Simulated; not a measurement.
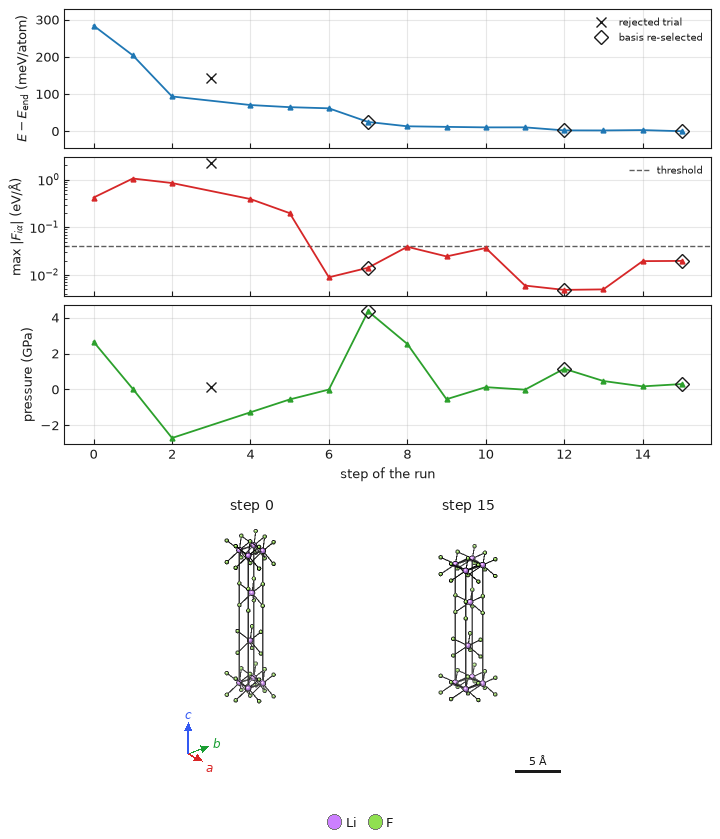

First and last geometry of a relaxation of crystalline LiF$_{2}$ (built on the 3R molybdenite_160 type) (coarse preliminary run), with the history of the run. A ball-and-stick model of the conventional cell (3 times the calculation's cell), seen slightly off an axis. Lengths and directions refer to the drawn axes.

Case: 3R molybdenite type (R3m, No. 160).

Level of theory: DFT PBE, scalar-relativistic, plane waves, PAW.

The input:
```yaml
crystal:
  lattice:
    - [1.3240377622, 0.7644335584, 5.1264738043]
    - [-1.3240377622, 0.7644335584, 5.1264738043]
    - [0.0, -1.5288671169, 5.1264738043]
  atoms:
    - { symbol: Li, position: [0.0, 0.0, 0.0] }
    - { symbol: F, position: [0.7484, 0.7484, 0.7484], spin: 0.53 }
    - { symbol: F, position: [0.5849, 0.5849, 0.5849], spin: 0.53 }
basis:
  ecutwfc: 420
kpoints:
  mp_grid: { grid: [6, 6, 6] }
hamiltonian:
  xc: pbe
scf:
  occupations: { method: gaussian, width: 0.1 }
  lower_state_search: "off"
output:
  forces: true
  stress: true
  eigenvalues: true
  populations: true
magnetization:
  spin_polarized: true
relax:
  adjacent_minimum: "off"
  f_tol: 0.04
  max_steps: 70
  cell: { stress_tol: 0.4 }
```

Run as
```bash
dft run input.yaml --threads 1 --pin off --max-ram 2560MiB --backend cpu --events-out ev --progress --plain --runs-dir out
```

### Read the history and describe the run.

It converged. The energy falls by 284 meV per atom in 11 accepted moves (15 points after the start). The largest force component goes from 0.42 to 0.02 eV/Å. Pressure: 2.65 GPa at the start and 0.30 GPa at the end. The line search rejected the trial step at point 3 of the run, counted from 0. The SCF was repeated 3 times at an unchanged geometry on a basis and grid sized afresh for the cell, which shifted the energy by 36.7 meV per atom at most. The largest moves relative to the cell, 0.15 Å, are those of F2 and F3. F2 goes along −c. Li stays in place. The volume changes by +22.0 %, with a = b 2.648 → 3.094 Å (+16.8 %), c 15.379 → 13.743 Å (−10.6 %). Near-neighbour distances that change, for instance: Li1–F2 1.979 → 2.032 Å. Bond angles that change, for instance: F2–Li1–F3 78.9° → 57.0°, F2–Li1–F2 84.0° → 99.1°, Li1–F2–Li1 84.0° → 99.1°. The space group stays R3m (No. 160). The run took 58 s on 1 thread of Arm Neoverse V2, on a shared host, peak memory 0.3 GiB.

```tsv
step	E − E(0), meV/atom	largest force component, eV/Å	pressure, GPa	volume, Å³/atom	note
0	0.00	0.4195	2.65	10.377	
1	-79.92	1.0540	0.03	11.319	
2	-190.60	0.8474	-2.70	12.054	
3	-140.50	2.2110	0.16	12.428	rejected
4	-213.68	0.3906	-1.27	11.881	
5	-219.43	0.1978	-0.56	11.625	
6	-222.53	0.0089	0.00	11.340	
7	-259.21	0.0141	4.35	11.340	same geometry, new basis
8	-270.91	0.0388	2.53	11.591	
9	-272.45	0.0244	-0.54	12.382	
10	-273.81	0.0367	0.13	12.102	
11	-273.76	0.0060	-0.01	12.131	
12	-281.92	0.0048	1.15	12.131	same geometry, new basis
13	-282.09	0.0050	0.47	12.422	
14	-281.14	0.0194	0.17	12.658	
15	-284.17	0.0196	0.30	12.658	same geometry, new basis
```
